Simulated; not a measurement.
```
Tb Ga
1.0
     0.00000    0.00000   -4.13380
    -4.24629    0.00000    0.00000
     0.00000   10.99714    0.00000
Tb Ga
4 4
Direct
  0.50000 0.50000 0.64248
  0.50000 0.00000 0.14248
  0.00000 0.50000 0.35752
  0.00000 0.00000 0.85752
  0.50000 0.50000 0.92629
  0.50000 0.00000 0.42629
  0.00000 0.50000 0.07371
  0.00000 0.00000 0.57371
```

Space group Cmcm; started from the CrB prototype; the SCF solution may not be the lowest one; Hubbard U of 6 eV on Tb f only; spin-polarised.

All numbers below come from an electronic-structure code, DFT PBE+U, scalar-relativistic, plane waves, PAW.

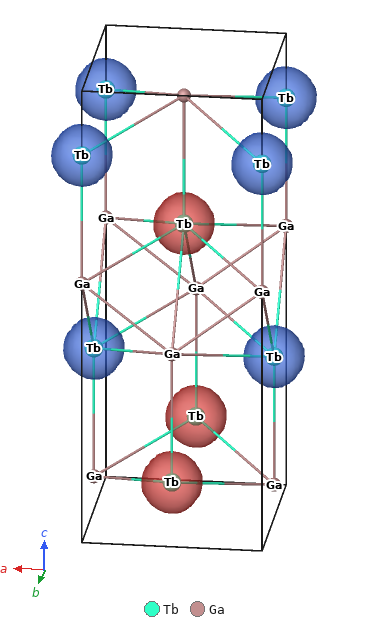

TbGa. Isosurfaces of the spin density at +0.8 (red) and −0.8 e/Å³ (blue), seen at an oblique angle. Sticks mark near contacts.

Core electrons are frozen (PAW), and the valence fields are smoothed inside the atomic spheres.

Where is the spin, and how is it ordered?

Answer. The spin density sits on Tb: +6.1 μB (×2) and −6.1 μB (×2) in one cell of 8 atoms: antiferromagnetic in this solution, which needn't be the ground state, with every nearest magnetic neighbour opposed. The cell of the calculation (4 atoms) carries 0.0 μB of net spin moment.

Cost: the PBE+U single point behind this (4 atoms in its input) needed 42 s on 4 threads of Arm Neoverse V1, with a peak memory of 1.1 GiB. The command was `dft run input.yaml --threads 4 --pin off --max-ram 9216MiB --backend cpu --events-out ev --progress --plain --runs-dir out`. The host was shared, so the time is rough. The program was a development build.
